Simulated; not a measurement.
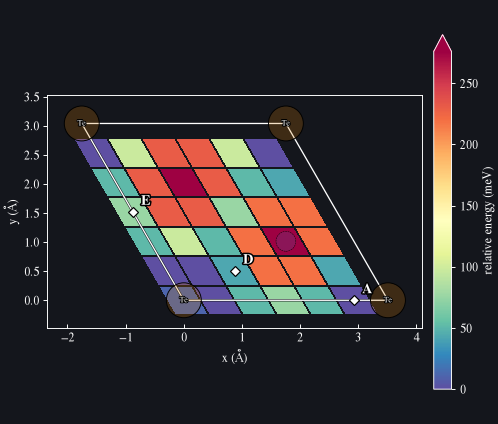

N on a two-dimensional sheet of Te₂W of the 1H type (12 atoms of substrate and one adsorbate in a 2 × 2 cell). N is moved over the surface cell; relaxed at each place: the height of the adsorbate's atoms; substrate rigid; the origin of the map has the adsorbate above Te5. Places are given modulo a cell vector. The map is drawn in real space over the plane of the surface. The grid has 6 × 6 points; 10 points were computed and 26 follow by symmetry. Places are given in fractions of the 1 × 1 surface cell. All energies are given in meV relative to the lowest grid point. Energies and slopes of some neighbouring points disagree (a jump in structure or state, or too coarse a mesh). The relaxed height changes by up to 0.8 Å between neighbouring points. The magnetic moment jumps between some neighbouring points. These are results of DFT PBE+D3(BJ), scalar-relativistic, plane waves, PAW, not measurements. Settings: cutoff 420 eV, k-mesh 6×6×1, gaussian smearing 0.05 eV, spin-polarised.

Drawn: one coloured cell a grid point, labelled circles for the atoms of the top layer and small ones for the second layer, the outline of one cell of the plane, one colour for all values above the top of the scale, lettered points.

**Rank the lettered points by energy, lowest first.**

A (0 meV), D (43 meV), E (76 meV).

PAW datasets: the set soft_1.

The run behind this (13 atoms in its input) took 70 min (wall time) on 4 threads of Arm Neoverse V1. The command was `dft run input.yaml --threads 4 --pin off --max-ram 12288MiB --backend cpu --events-out ev --progress --plain --runs-dir out`. The host was shared, so the time is rough. The program was a development build.
